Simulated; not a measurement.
# Na on Pt(111): change of the work function

How does one ordered layer of Na (fcc site) change the work function of Pt(111), and what dipole does each adsorbate carry?

Main program and level: unnamed code; plane-wave DFT, PBE, built-in PAW.

## Step 1: Set-up

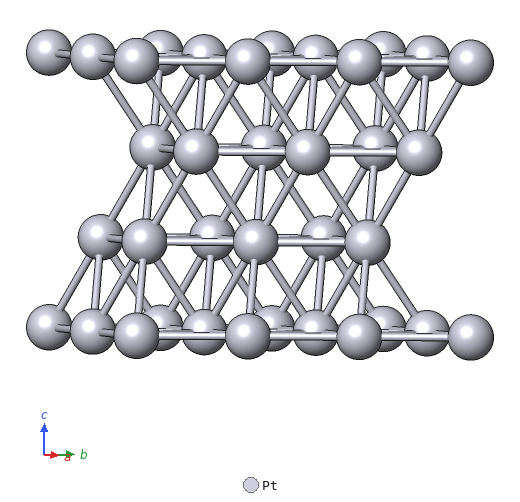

The cell as given, from the side, with the c axis up (platinum light grey). 2×3×1 cells are drawn. Some periodic images of atoms are drawn too.

The cell holds 4 atoms: 4 Pt. Its edges and angles: a = 2.772 Å, b = 2.772 Å, c = 24.790 Å, α = 90.0°, β = 90.0°, γ = 60.0°. Vacuum lies along c.

## Step 2: The clean slab

The bare slab comes first, as the zero from which every change is counted. The two lowest layers are held at bulk places and the upper ones relax. The dipole correction removes the false field that a one-sided slab makes across the periodic vacuum, so each face gets a flat vacuum level of its own.

input.yaml

```yaml
crystal:
  lattice:
    - [2.7718585823, 0.0, 0.0]
    - [1.3859292911, 2.4004999479, 0.0]
    - [0.0, 0.0, 24.7896391657]
  atoms:
    - { symbol: Pt, position: [0.0, 0.0, 0.3630549013] }
    - { symbol: Pt, position: [0.3333333333, 0.3333333333, 0.4543516338] }
    - { symbol: Pt, position: [0.6666666667, 0.6666666667, 0.5456483662] }
    - { symbol: Pt, position: [0.0, 0.0, 0.6369450987] }
kpoints:
  mp_grid: { grid: [12, 12, 1] }
hamiltonian:
  xc: pbe
scf:
  occupations: { method: fermi_dirac, width: 0.1 }
  convergence: { dr2_threshold: 1.0e-08 }
efield:
  axis: 3
  dipole_correction: true
  ramp_position: 0.97
  ramp_width: 0.06
relax:
  f_tol: 0.02
  max_steps: 60
  constraints: [{ sites: [0, 1] }]
output:
  write_potential: true
  write_density: true
  volumetric_format: npy
```

Launch:

```bash
dft run input.yaml --threads 4 --pin off --max-ram 6144MiB --backend cpu --events-out ev --progress --plain --runs-dir out
```

Numbers of over 12 decimals in the logs are rounded to 6 here.

The log of the run:

```text
Engine: dft, aarch64-unknown-linux-gnu
Pseudopotentials: kind: paw
Pseudopotential: Pt, paw, valence charge 18, recommended cutoff 420 eV (normal), Pt.paw
Functional definition: PBE
  parameter kappa = 0.804
  parameter beta = 0.066725
  exchange = pbe_x(kappa = kappa, mu = beta*pi^2/3)
  correlation = pbe_c(beta = beta)
Crystal: 4 atoms, lattice volume = 164.946 Å³
Basis set: ecut = 420 eV, 3263 PW (Γ), exchange–correlation on 40×40×360 points (8 copies of the dense FFT grid, shifted against one another)
Bands: 44, of which v1, the nominal top of the filled ones, is band 36 counted from 1 (35 counted from 0)
Symmetry: 6 space group operations
k-points: 19 of 144 (time reversal used)
Non-local potential: Pt, projectors of the file, l = 0: 3, l = 1: 2, l = 2: 2, l = 3: 1
PAW form: soft (Blöchl's): semilocal exchange-correlation on the pseudo side does not see the compensation charge
PAW one-centre angular grid: Pt, 590 points (default); XC on 64 Gauss nodes
Initial density: superposition of atomic densities (neutral atoms: chi_scale 0, normalization atom), corrected by the library's trained network
Initial wavefunctions: pseudopotential atomic-orbital guess
Functional: x = pbe(κ = 0.804, μ = 0.219515), c = pbe(β = 0.066725)
SCF iter   1: F=—  HF=-50090.991717 eV  |F-HF|=—  |Δ(HF+E_count)|=         —  Δρ=5.75e-3  dr2=3.09e-1  ethr=1.77e-3  p=-0.000 e·Å  D=-7.16e-15 V/Å  ΔV_dip=0.00 eV  dr2_dipole=3.81e-7  V_vac-E_F(+/−)=5.23/5.23 eV  ⟨swp⟩=8.8  Hψ=3876  notcnv=0  defer=3
efield: sawtooth ramp at fractional position 0.9700 (set: `efield.ramp_position`, or a place that a band, a saddle search or an elastic batch's reference lends), width 0.0600; the density the first Hamiltonian is built on has a dipole p = -0.000 e·Å; the dipole correction subtracts the counter field D = -7.16e-15 V/Å, which shifts the + side's vacuum level by +0.00 eV against the − side's; the planar-averaged density in the ramp window peaks in size at 7.4e-6 e/Å³
preconditioner: auto → LDOS  [metal: Δε(μ)=0.021 eV  Ē_g=7.789 eV  σ=0.100 eV  W_gap=0.05  n_scr=18 (ndim 8)  ℏωp=18.3 eV  f_vac=0.582  D(μ)=6.47/eV (n_scr^D=38)  β→1.0]
SCF iter   2: F=—  HF=-50090.990102 eV  |F-HF|=—  |Δ(HF+E_count)|=   1.61e-3  Δρ=3.29e-3  dr2=3.42e-2  ethr=4.29e-4  p=-0.000 e·Å  D=-9.35e-6 V/Å  ΔV_dip=0.00 eV  dr2_dipole=9.91e-8  V_vac-E_F(+/−)=5.71/5.71 eV  ⟨swp⟩=2.5  Hψ=1067  notcnv=0  defer=17
SCF iter   3: F=—  HF=-50090.987444 eV  |F-HF|=—  |Δ(HF+E_count)|=   2.66e-3  Δρ=1.41e-3  dr2=2.98e-2  ethr=4.75e-5  p=0.000 e·Å  D=7.75e-6 V/Å  ΔV_dip=-0.00 eV  dr2_dipole=2.74e-8  V_vac-E_F(+/−)=5.60/5.60 eV  ⟨swp⟩=2.6  Hψ=1528  notcnv=0  defer=17
SCF iter   4: F=—  HF=-50090.985222 eV  |F-HF|=—  |Δ(HF+E_count)|=   2.22e-3  Δρ=6.04e-4  dr2=1.66e-3  ethr=4.14e-5  p=-0.000 e·Å  D=-5.42e-7 V/Å  ΔV_dip=0.00 eV  dr2_dipole=9.16e-11  V_vac-E_F(+/−)=5.69/5.69 eV  ⟨swp⟩=2.1  Hψ=1183  notcnv=0  defer=17
SCF iter   5: F=—  HF=-50090.985125 eV  |F-HF|=—  |Δ(HF+E_count)|=   9.70e-5  Δρ=2.71e-4  dr2=8.45e-5  ethr=2.30e-6  p=-0.000 e·Å  D=-3.90e-7 V/Å  ΔV_dip=0.00 eV  dr2_dipole=9.10e-10  V_vac-E_F(+/−)=5.68/5.68 eV  ⟨swp⟩=2.7  Hψ=1289  notcnv=0  defer=17
SCF iter   6: F=—  HF=-50090.985171 eV  |F-HF|=—  |Δ(HF+E_count)|=   4.56e-5  Δρ=4.16e-5  dr2=6.87e-6  ethr=1.17e-7  p=-0.000 e·Å  D=-3.58e-7 V/Å  ΔV_dip=0.00 eV  dr2_dipole=4.46e-10  V_vac-E_F(+/−)=5.66/5.66 eV  ⟨swp⟩=2.3  Hψ=1289  notcnv=0  defer=17
SCF iter   7: F=—  HF=-50090.985173 eV  |F-HF|=—  |Δ(HF+E_count)|=   1.85e-6  Δρ=1.19e-5  dr2=1.38e-7  ethr=9.54e-9  p=-0.000 e·Å  D=-5.42e-8 V/Å  ΔV_dip=0.00 eV  dr2_dipole=9.52e-11  V_vac-E_F(+/−)=5.66/5.66 eV  ⟨swp⟩=2.1  Hψ=1237  notcnv=0  defer=15
SCF iter   8: F=-50090.985173 eV  HF=-50090.985173 eV  |F-HF|=5.49e-8  |Δ(HF+E_count)|=   2.85e-7  Δρ=3.95e-6  dr2=8.81e-9  ethr=1.39e-11  p=-0.000 e·Å  D=-3.69e-9 V/Å  ΔV_dip=0.00 eV  dr2_dipole=1.60e-11  V_vac-E_F(+/−)=5.66/5.66 eV  ⟨swp⟩=8.6  Hψ=6861  notcnv=0
SCF 1 converged in 8 iterations: F = -50090.985173 eV  dr2 = 8.81e-9
  greatest PAW one-centre occupation: 1.000 electrons in one spin orbital (limit 2), on the Pt atom at site 2 (counted from 0), in its partial waves of l = 0
relax step   1: F+E_penalty+E_count = -50090.98517332 eV  Δ(F+E_penalty+E_count) = +0.000e0 eV  max|allowed force component| = 4.882e-1 eV/Å  Δτ_max = 0.0000 Å  (8 SCF iters, accepted)
Initial density: handed on by an earlier stage of this run
Initial wavefunctions: those handed on with the density
iter 1 solved again at ethr=6.41e-4 eV; its pass at ethr=3.10e-3 eV (dr2=4.62e-1 eV) is discarded
SCF iter   1: F=—  HF=-50091.029097 eV  |F-HF|=—  |Δ(HF+E_count)|=         —  Δρ=1.16e-2  dr2=4.80e-1  ethr=6.41e-4  p=0.000 e·Å  D=2.66e-7 V/Å  ΔV_dip=-0.00 eV  dr2_dipole=1.45e-1  V_vac-E_F(+/−)=5.71/5.71 eV  ⟨swp⟩=1.3  Hψ=3370  notcnv=0  defer=8
efield: sawtooth ramp at fractional position 0.9700 (set: `efield.ramp_position`, or a place that a band, a saddle search or an elastic batch's reference lends), width 0.0600; the density the first Hamiltonian is built on has a dipole p = 0.000 e·Å; the dipole correction subtracts the counter field D = 2.66e-7 V/Å, which shifts the + side's vacuum level by -0.00 eV against the − side's; the planar-averaged density in the ramp window peaks in size at 3.0e-6 e/Å³
preconditioner: auto → LDOS  [metal: Δε(μ)=0.019 eV  Ē_g=7.721 eV  σ=0.100 eV  W_gap=0.05  n_scr=18 (ndim 8)  ℏωp=18.3 eV  f_vac=0.575  D(μ)=6.64/eV (n_scr^D=50)  β→1.0]
SCF iter   2: F=—  HF=-50091.023852 eV  |F-HF|=—  |Δ(HF+E_count)|=   5.24e-3  Δρ=5.67e-3  dr2=1.45e-1  ethr=6.41e-4  p=0.004 e·Å  D=4.87e-3 V/Å  ΔV_dip=-0.12 eV  dr2_dipole=2.41e-2  V_vac-E_F(+/−)=5.55/5.67 eV  ⟨swp⟩=2.2  Hψ=1413  notcnv=0  defer=8
SCF iter   3: F=—  HF=-50091.004026 eV  |F-HF|=—  |Δ(HF+E_count)|=   1.98e-2  Δρ=2.86e-3  dr2=4.20e-2  ethr=2.02e-4  p=-0.007 e·Å  D=-7.20e-3 V/Å  ΔV_dip=0.18 eV  dr2_dipole=8.42e-5  V_vac-E_F(+/−)=5.86/5.68 eV  ⟨swp⟩=2.5  Hψ=1442  notcnv=0  defer=8
SCF iter   4: F=—  HF=-50090.997103 eV  |F-HF|=—  |Δ(HF+E_count)|=   6.92e-3  Δρ=9.64e-4  dr2=2.01e-3  ethr=5.84e-5  p=-0.003 e·Å  D=-3.38e-3 V/Å  ΔV_dip=0.08 eV  dr2_dipole=4.64e-5  V_vac-E_F(+/−)=5.76/5.68 eV  ⟨swp⟩=2.2  Hψ=1278  notcnv=0  defer=9
SCF iter   5: F=—  HF=-50090.996566 eV  |F-HF|=—  |Δ(HF+E_count)|=   5.37e-4  Δρ=2.91e-4  dr2=3.62e-4  ethr=2.79e-6  p=-0.003 e·Å  D=-2.80e-3 V/Å  ΔV_dip=0.07 eV  dr2_dipole=2.93e-5  V_vac-E_F(+/−)=5.74/5.68 eV  ⟨swp⟩=2.4  Hψ=1502  notcnv=0  defer=14
[...]
SCF iter   5: F=—  HF=-50091.007567 eV  |F-HF|=—  |Δ(HF+E_count)|=   1.08e-4  Δρ=1.80e-4  dr2=2.14e-4  ethr=1.16e-6  p=-0.001 e·Å  D=-7.97e-4 V/Å  ΔV_dip=0.02 eV  dr2_dipole=3.83e-6  V_vac-E_F(+/−)=5.69/5.67 eV  ⟨swp⟩=3.1  Hψ=1402  notcnv=0  defer=18
SCF iter   6: F=—  HF=-50091.007565 eV  |F-HF|=—  |Δ(HF+E_count)|=   1.81e-6  Δρ=9.20e-5  dr2=5.87e-5  ethr=2.97e-7  p=-0.001 e·Å  D=-1.00e-3 V/Å  ΔV_dip=0.02 eV  dr2_dipole=6.27e-8  V_vac-E_F(+/−)=5.70/5.67 eV  ⟨swp⟩=1.1  Hψ=836  notcnv=0  defer=18
SCF iter   7: F=—  HF=-50091.007553 eV  |F-HF|=—  |Δ(HF+E_count)|=   1.18e-5  Δρ=3.49e-5  dr2=1.06e-5  ethr=8.15e-8  p=-0.001 e·Å  D=-1.10e-3 V/Å  ΔV_dip=0.03 eV  dr2_dipole=8.90e-8  V_vac-E_F(+/−)=5.70/5.67 eV  ⟨swp⟩=1.2  Hψ=849  notcnv=0  defer=18
SCF iter   8: F=—  HF=-50091.007547 eV  |F-HF|=—  |Δ(HF+E_count)|=   6.41e-6  Δρ=1.21e-5  dr2=9.31e-7  ethr=1.47e-8  p=-0.001 e·Å  D=-1.07e-3 V/Å  ΔV_dip=0.03 eV  dr2_dipole=4.31e-9  V_vac-E_F(+/−)=5.70/5.67 eV  ⟨swp⟩=1.3  Hψ=862  notcnv=0  defer=18
SCF iter   9: F=—  HF=-50091.007565 eV  |F-HF|=—  |Δ(HF+E_count)|=   1.86e-5  Δρ=4.45e-6  dr2=4.79e-8  ethr=1.29e-9  p=-0.001 e·Å  D=-1.05e-3 V/Å  ΔV_dip=0.03 eV  dr2_dipole=1.77e-11  V_vac-E_F(+/−)=5.70/5.67 eV  ⟨swp⟩=2.0  Hψ=1206  notcnv=0  defer=17
SCF iter  10: F=-50091.007565 eV  HF=-50091.007565 eV  |F-HF|=8.49e-9  |Δ(HF+E_count)|=   3.09e-8  Δρ=1.25e-6  dr2=6.34e-9  ethr=1.39e-11  p=-0.001 e·Å  D=-1.05e-3 V/Å  ΔV_dip=0.03 eV  dr2_dipole=6.37e-10  V_vac-E_F(+/−)=5.70/5.67 eV  ⟨swp⟩=10.8  Hψ=6133  notcnv=0
SCF 3 converged in 10 iterations: F = -50091.007565 eV  dr2 = 6.34e-9
relax step   3: F+E_penalty+E_count = -50091.00756550 eV  Δ(F+E_penalty+E_count) = -1.103e-2 eV  max|allowed force component| = 7.115e-2 eV/Å  Δτ_max = 0.0918 Å  (10 SCF iters, accepted)
SCF iter   1: F=—  HF=-50091.008192 eV  |F-HF|=—  |Δ(HF+E_count)|=         —  Δρ=8.74e-4  dr2=5.06e-3  ethr=8.17e-5  p=-0.001 e·Å  D=-1.05e-3 V/Å  ΔV_dip=0.03 eV  dr2_dipole=1.69e-3  V_vac-E_F(+/−)=5.70/5.68 eV  ⟨swp⟩=2.1  Hψ=1462  notcnv=0  defer=18
efield: sawtooth ramp at fractional position 0.9700 (set: `efield.ramp_position`, or a place that a band, a saddle search or an elastic batch's reference lends), width 0.0600; the density the first Hamiltonian is built on has a dipole p = -0.001 e·Å; the dipole correction subtracts the counter field D = -1.05e-3 V/Å, which shifts the + side's vacuum level by +0.03 eV against the − side's; the planar-averaged density in the ramp window peaks in size at 2.0e-6 e/Å³
preconditioner: auto → LDOS  [metal: Δε(μ)=0.023 eV  Ē_g=7.759 eV  σ=0.100 eV  W_gap=0.06  n_scr=18 (ndim 8)  ℏωp=18.3 eV  f_vac=0.578  D(μ)=6.69/eV (n_scr^D=50)  β→1.0]
SCF iter   2: F=—  HF=-50091.008116 eV  |F-HF|=—  |Δ(HF+E_count)|=   7.63e-5  Δρ=3.88e-4  dr2=1.13e-3  ethr=7.03e-6  p=-0.001 e·Å  D=-6.34e-4 V/Å  ΔV_dip=0.02 eV  dr2_dipole=3.13e-4  V_vac-E_F(+/−)=5.69/5.67 eV  ⟨swp⟩=2.1  Hψ=1263  notcnv=0  defer=18
SCF iter   3: F=—  HF=-50091.008027 eV  |F-HF|=—  |Δ(HF+E_count)|=   8.81e-5  Δρ=2.54e-4  dr2=3.19e-4  ethr=1.57e-6  p=-0.002 e·Å  D=-1.78e-3 V/Å  ΔV_dip=0.04 eV  dr2_dipole=1.14e-6  V_vac-E_F(+/−)=5.72/5.67 eV  ⟨swp⟩=2.1  Hψ=1334  notcnv=0  defer=18
SCF iter   4: F=—  HF=-50091.007979 eV  |F-HF|=—  |Δ(HF+E_count)|=   4.87e-5  Δρ=5.52e-5  dr2=1.73e-5  ethr=4.43e-7  p=-0.001 e·Å  D=-1.25e-3 V/Å  ΔV_dip=0.03 eV  dr2_dipole=8.32e-7  V_vac-E_F(+/−)=5.70/5.67 eV  ⟨swp⟩=2.6  Hψ=1384  notcnv=0  defer=18
SCF iter   5: F=—  HF=-50091.007980 eV  |F-HF|=—  |Δ(HF+E_count)|=   1.25e-6  Δρ=2.60e-5  dr2=4.55e-6  ethr=2.40e-8  p=-0.001 e·Å  D=-1.28e-3 V/Å  ΔV_dip=0.03 eV  dr2_dipole=1.21e-7  V_vac-E_F(+/−)=5.70/5.67 eV  ⟨swp⟩=2.7  Hψ=1356  notcnv=0  defer=18
SCF iter   6: F=—  HF=-50091.007983 eV  |F-HF|=—  |Δ(HF+E_count)|=   2.75e-6  Δρ=1.36e-5  dr2=1.32e-6  ethr=6.32e-9  p=-0.001 e·Å  D=-1.27e-3 V/Å  ΔV_dip=0.03 eV  dr2_dipole=2.79e-9  V_vac-E_F(+/−)=5.70/5.67 eV  ⟨swp⟩=1.2  Hψ=826  notcnv=0  defer=18
SCF iter   7: F=—  HF=-50091.007983 eV  |F-HF|=—  |Δ(HF+E_count)|=   1.03e-7  Δρ=5.23e-6  dr2=2.30e-7  ethr=1.84e-9  p=-0.001 e·Å  D=-1.26e-3 V/Å  ΔV_dip=0.03 eV  dr2_dipole=3.75e-9  V_vac-E_F(+/−)=5.70/5.67 eV  ⟨swp⟩=1.2  Hψ=830  notcnv=0  defer=18
SCF iter   8: F=—  HF=-50091.007983 eV  |F-HF|=—  |Δ(HF+E_count)|=   2.13e-8  Δρ=1.98e-6  dr2=1.77e-8  ethr=3.19e-10  p=-0.001 e·Å  D=-1.27e-3 V/Å  ΔV_dip=0.03 eV  dr2_dipole=2.49e-10  V_vac-E_F(+/−)=5.70/5.67 eV  ⟨swp⟩=1.3  Hψ=909  notcnv=0  defer=18
SCF iter   9: F=-50091.007983 eV  HF=-50091.007983 eV  |F-HF|=3.28e-9  |Δ(HF+E_count)|=   1.65e-8  Δρ=5.76e-7  dr2=7.83e-10  ethr=1.39e-11  p=-0.001 e·Å  D=-1.27e-3 V/Å  ΔV_dip=0.03 eV  dr2_dipole=4.15e-12  V_vac-E_F(+/−)=5.70/5.67 eV  ⟨swp⟩=9.9  Hψ=5738  notcnv=0
SCF 4 converged in 9 iterations: F = -50091.007983 eV  dr2 = 7.83e-10
relax step   4: F+E_penalty+E_count = -50091.00798290 eV  Δ(F+E_penalty+E_count) = -4.174e-4 eV  max|allowed force component| = 3.487e-4 eV/Å  Δτ_max = 0.0131 Å  (9 SCF iters, accepted)
NSCF: frozen V_eff on 19 k-points
the band table was solved once a step of the walk had ended and its energy, with any forces and stress, was formed, with the checks that follow a solve (4584 applications of the Hamiltonian). They found nothing against the state; the energy, forces and stress were not computed again (output.eigenvalues in the input reference)
SCF converged after 9 iterations
Free energy (F): -50091.007983 eV
Harris-Foulkes:  -50091.007983 eV  (|F-HF|=3.28e-9)
Internal energy: -50090.790083 eV  (E = F + TS)
E sigma→0 (E₀):  -50090.899033 eV
Entropy (-TS):   -0.217900 eV (-54.475 meV/atom)
Fermi energy:    4.900471 eV
Dipole field:    D = -0.001269 V/Å  (p = -0.001156 e·Å, saw-weighted, corrected)
Work function:   Φ+ = 5.7030 eV   Φ− = 5.6716 eV
Levels:          The Fermi level and band energies are counted from a zero that moves with the ramp; work functions are not
--- Per-component energies (eV) ---
  E_band       = -1818.910560
  E_kinetic    = 2546.761399
  E_local      = -123966.042925  (includes V_loc(G=0)·N_el)
  E_nonlocal   = 800.189997
  E_hartree    = 60581.101335
  E_xc         = -1044.614578
  E_vxc        = -1207.827318  (∫ρ·V_xc dr)
  E_paw        = -37816.082999  (= ΣΔE_a)
  E_vpaw       = -1154.195293  (= ΣTr[D̂ρ^β])
  E_aug_tail   = 0.000812  (compensation charges beyond the density's cutoff)
  E_efield     = 0.000001  (sawtooth field / dipole correction)
  E_vefield    = 0.003642  (∫n·V_field dr)
  E_ewald      = 48807.896875
  E_smearing   = -0.217900  (= −TS)
  E_closure    = -0.000000  (closes the sum)
  Σ components = -50091.007983   (vs F -50091.007983, Δ=0.00e0)
--- Forces (eV/Å), atoms counted from 1 ---
  atom   1  Pt    -0.00000000    -0.00000000    -0.48014120
  atom   2  Pt     0.00000000    -0.00000000     0.47992532
  atom   3  Pt    -0.00000000    -0.00000000     0.00034872
  atom   4  Pt     0.00000000     0.00000000    -0.00014185
  max |Σ_I F_I| component: 9.01e-6 eV/Å
--- Band table (eV; the first three rows and the last of 19) ---
  k-point 0: bands = [... 32 lower, 3.3721, 3.7295, 3.7295, 4.4538, 4.4538, 4.4677, 4.8736, 4.8736, ... 4 higher]
  k-point 1: bands = [... 32 lower, 3.2564, 3.5694, 3.7370, 3.8498, 4.2372, 4.4477, 4.8839, 5.4119, ... 4 higher]
  k-point 2: bands = [... 32 lower, 3.0456, 3.1540, 3.4980, 3.7132, 4.4250, 4.6025, 4.9064, 6.3631, ... 4 higher]
  k-point 18: bands = [... 32 lower, 4.2535, 4.5924, 4.6084, 4.6216, 9.8513, 9.8824, 9.8903, 10.6257, ... 4 higher]
--- Relaxed structure (4 steps of the walk, 4 accepted, 0 SCFs on fresh bases) ---
  F+E_penalty+E_count = -50091.00798290 eV   max|allowed force component| = 3.487e-4 eV/Å
  atoms:
    - { symbol: Pt, position: [0.0, 0.0, 0.363055] }
    - { symbol: Pt, position: [0.333333, 0.333333, 0.454352] }
    - { symbol: Pt, position: [0.666667, 0.666667, 0.547405] }
    - { symbol: Pt, position: [1.786073762132227e-18, -8.930368810661091e-19, 0.641619] }
```

Run time: 18 s. Hardware: 4 threads of Arm Neoverse V1, shared host; peak memory 0.48 GiB.

Relaxation path:

```tsv
step	energy less that of the first step (eV)	largest force component (eV/Å)
1	0.0000	0.4882
2	-0.0114	0.3306
3	-0.0224	0.0711
4	-0.0228	0.0003
```

Forces are held to the 6 operations that the run works with; a distortion that breaks them can't arise in this run.

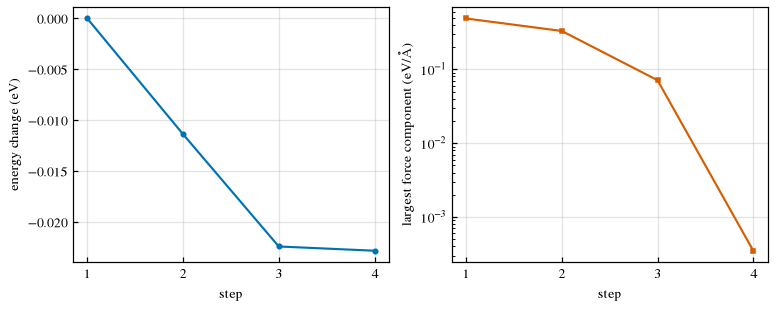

Energy and largest force along the relaxation.

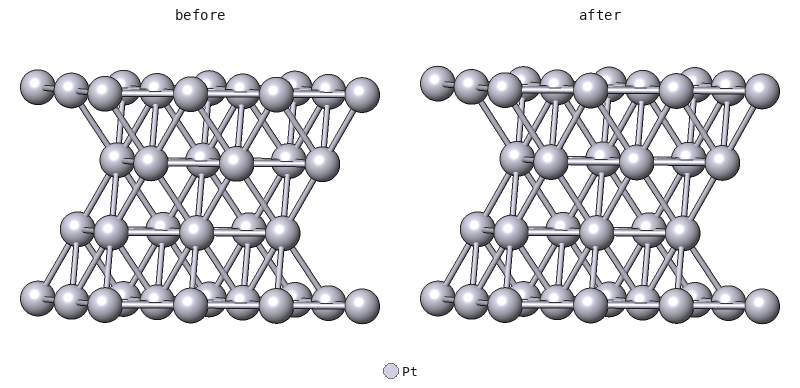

The structure before and after the relaxation, drawn at the same scale.

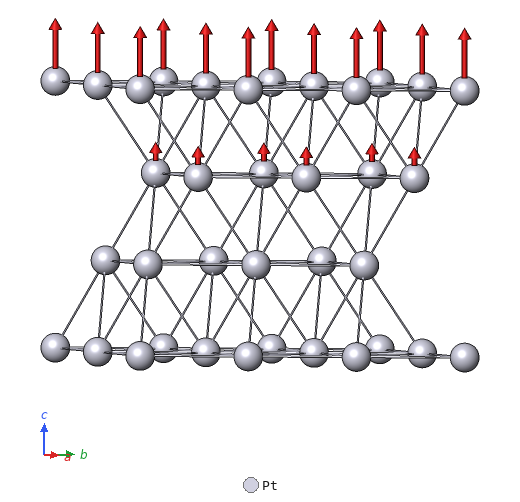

Displacements in the relaxation, exaggerated; the longest in the cell stands for 0.12 Å. 2×3×1 cells are drawn. Some periodic images of atoms are drawn too.

The atoms that moved most (Å):

```tsv
atom	dx	dy	dz	length
Pt4	0.000	0.000	0.116	0.116
Pt3	0.000	0.000	0.044	0.044
```

The relaxed structure:

```cif
data_structure
_symmetry_space_group_name_H-M 'P 1'
_symmetry_Int_Tables_number 1
_cell_length_a 2.7719
_cell_length_b 2.7719
_cell_length_c 24.7896
_cell_angle_alpha 90.000
_cell_angle_beta 90.000
_cell_angle_gamma 60.000
_cell_volume 164.95
loop_
_atom_site_label
_atom_site_type_symbol
_atom_site_fract_x
_atom_site_fract_y
_atom_site_fract_z
_atom_site_occupancy
Pt1 Pt 0.00000 0.00000 0.36305 1
Pt2 Pt 0.33333 0.33333 0.45435 1
Pt3 Pt 0.66667 0.66667 0.54741 1
Pt4 Pt 0.00000 0.00000 0.64162 1
```

This step gave:

```
energy at zero smearing        : -50090.8990 eV
work function, upper face      : 5.703 eV
work function, lower face      : 5.672 eV
dipole along the normal        : -0.001156 e·Å
step between the vacuum levels : 0.03145 eV
```

Running mean over 2.263 Å of the planar mean; the ramp of the sawtooth is left out. Electron's electrostatic potential energy less the Fermi level against z:

```tsv
z (Å)	electron's electrostatic potential energy less the Fermi level (eV)
4	5.67
5	5.67
6	5.61
7	4.60
8	-4.97
9	-11.6
10	-12.1
11	-12.2
12	-11.8
13	-11.9
14	-11.8
15	-11.2
16	-11.3
17	-3.69
18	4.90
19	5.66
20	5.70
21	5.70
```

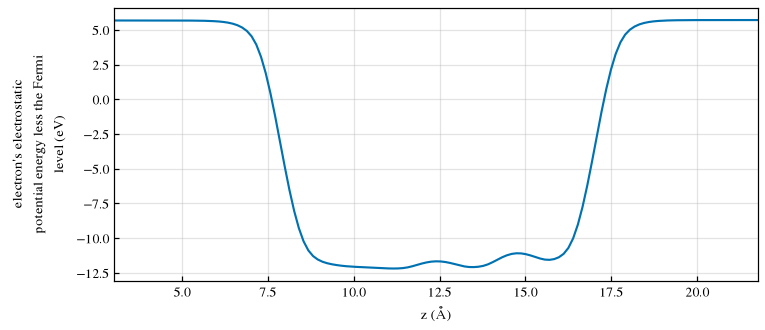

Electron's electrostatic potential energy less the Fermi level against z.

The relaxation took 4 steps and lowered the energy by 0.023 eV; the largest force on the free atoms ends at 3.5e-4 eV/Å.

The work function of the upper face is 5.70 eV.

(Continued in part 2 of 4.)

[Logs are printed without paths, hosts, clocks, repeated set-up lines and the standing remarks that a program may print on its own settings, such as how far it seeks lower states.]

[Hosts, paths, dates, database ids (printed as entryN), source tags and the programs' standing remarks are cut or masked in the printed files.]

[Maps of the electrostatic potential energy from the program leave out the sawtooth potential of an applied field or a dipole correction, so their vacuum need not be flat; planar profiles and work functions include it.]
